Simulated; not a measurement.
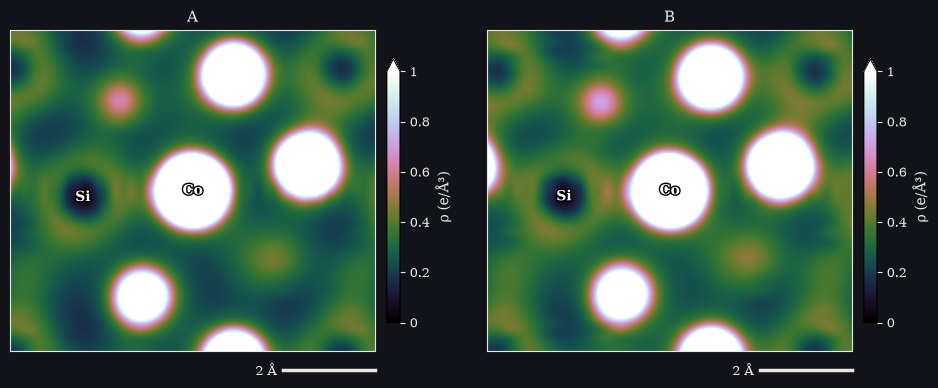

Co$_{2}$Si. The valence charge density (pseudo) of two cells that differ in size and shape, on the (110) plane of each (indices in the axes of the calculation cell), at one length scale and on one colour scale; one has 10.7 and the other 11.5 Å³ an atom.

All numbers below come from DFT, PBE, plane-wave PAW, default files, scalar-relativistic.

The density is the valence pseudo-density of a PAW calculation; it isn't the true density close to the nuclei.

The larger cell:

```
Co Si
1.0
     5.01446    0.00000    0.00000
     0.00000    3.81131    0.00000
     0.00000    0.00000    7.24843
Co Si
8 4
Direct
  0.96746 0.75000 0.21559
  0.03254 0.25000 0.78441
  0.53254 0.25000 0.71559
  0.46746 0.75000 0.28441
  0.82667 0.75000 0.56189
  0.17333 0.25000 0.43811
  0.67333 0.25000 0.06189
  0.32667 0.75000 0.93811
  0.29171 0.75000 0.60822
  0.70829 0.25000 0.39178
  0.20829 0.25000 0.10822
  0.79171 0.75000 0.89178
```

The smaller cell: a = 4.918 Å, b = 3.738 Å, c = 6.967 Å, α = 90.00°, β = 90.00°, γ = 90.00°.

### Which is the denser cell? Describe the effect of the change.

Panel B is the smaller cell, by 8 % in volume. From the larger cell to the smaller, one Co–Si contact goes from 2.40 to 2.31 Å, and the density at its midpoint from 0.4 to 0.45 e/Å³; the pressure goes from −14 to −0.5 GPa; the largest moment (Co) goes from 0.8 to 0.5 μB.

Of two timed runs behind this (inputs of 12 atoms), the shorter needed 3.2 min of wall time and the longer 3.7 min, on 4 threads of Intel Xeon Platinum 8488C (Sapphire Rapids). Launch command: `dft run input.yaml --threads 4 --pin off --max-ram 8192MiB --backend cpu --events-out ev --progress --plain --runs-dir out`. The hosts were shared, so the times are rough. The program was a development build.
